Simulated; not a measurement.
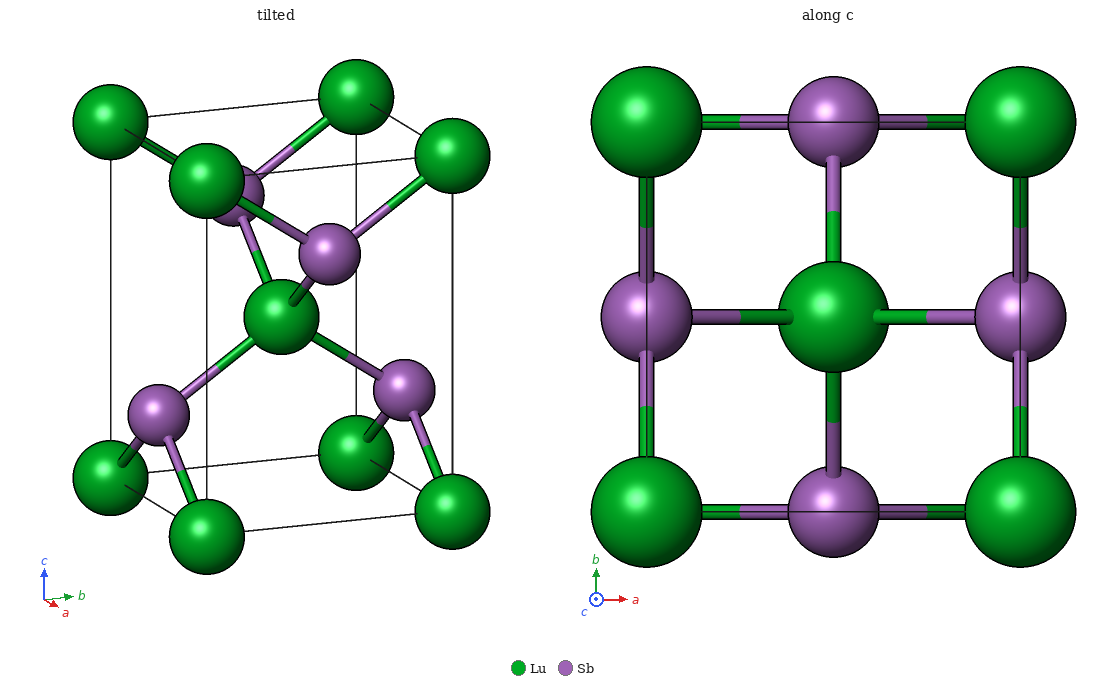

Ball-and-stick representation of a periodic structure, projected slightly off an axis and along the c axis. The conventional unit cell is drawn as a box.

LuSb, space group Imm2 (No. 44), a = 4.710 Å, b = 4.912 Å, c = 6.804 Å, α = 90.00°, β = 90.00°, γ = 90.00°. Origin of the cell: a structure type filled with these elements by a generator (whether the compound takes this form wasn't checked). The cell was then strained or its atoms displaced on purpose. It went into a calculation with the program.

This one geometry was computed with an electronic-structure code (DFT, plane waves, PAW) at three levels of theory: PBE, r2SCAN and HSE06. It was relaxed with r2SCAN and then strained.

Q: How does the band gap change with the level of theory?

A: PBE: a gap of 1.40 eV, direct; r2SCAN: a gap of 1.69 eV, direct; HSE06: a gap of 2.04 eV, direct.

Q: Collect the results in a table.

A:
| level | cutoff (eV) | k-mesh of the run's cell | gap (eV) | pressure (GPa) |
| --- | --- | --- | --- | --- |
| PBE | 420 | 6×6×6 | 1.40 | 0.7 |
| r2SCAN | 500 | 6×6×6 | 1.69 | -0.1 |
| HSE06 | 420 | 4×4×4 | 2.04 | 0.6 |

Gaps are taken on the k-mesh, the band path or extra points of each run.

Wall time of the runs with 2 atoms in the input: PBE single point, 6 s; r2SCAN single point, 13 s; HSE06 single point, 66 s. They ran on 4 threads (processor not recorded). The times give a sense of scale, and aren't a controlled comparison. The program was a development build.
